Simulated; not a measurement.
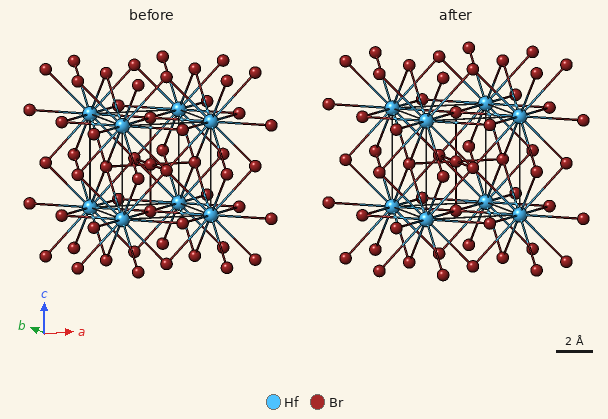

The structure of solid HfBr4 (a generated structure, set up in Pm-3m) (coarse preliminary run) before (left) and after (right) a relaxation, at one scale.

The picture is a ball-and-stick view of the cell of the calculation, seen slightly off an axis.

Level of theory: DFT PBE, scalar-relativistic, plane waves, PAW. Set-up: plane-wave cutoff 420 eV; k-point mesh 4 × 4 × 4; occupations gaussian; smearing width 0.1 eV; no spin polarisation; cell and atoms relaxed; force threshold 0.04 eV/Å; at most 70 steps.

**Describe what moved and what it gained.**

The atoms keep their places relative to the cell (all moves are under 0.005 Å). The drawn cell changes as follows: a = b = c 5.271 → 5.555 Å (+5.4 %); the volume changes by +17.1 %. Among the contacts that change: Br–Hf 3.727 → 3.928 Å, Br–Br 2.635 → 2.778 Å. The space group stays Pm-3m (No. 221). After 2 accepted moves (3 points after the start) the energy has fallen by 77.1 meV per atom. All forces vanish by symmetry, so only the cell relaxes. The pressure goes from 5.43 to 0.25 GPa. At 1 point the geometry stayed and the basis and grid were re-selected for the new cell (energy shift of 0.4 meV per atom at most each time).

Time and hardware: the PBE cell relaxation behind this (5 atoms in its input) took 11 s on one thread of AMD EPYC 7B13 (Zen 3), with a peak memory of 0.47 GiB. The command was `dft run input.yaml --threads 1 --pin off --max-ram 2048MiB --backend cpu --events-out ev --progress --plain --runs-dir out`. The host was shared, and the program was a development build.
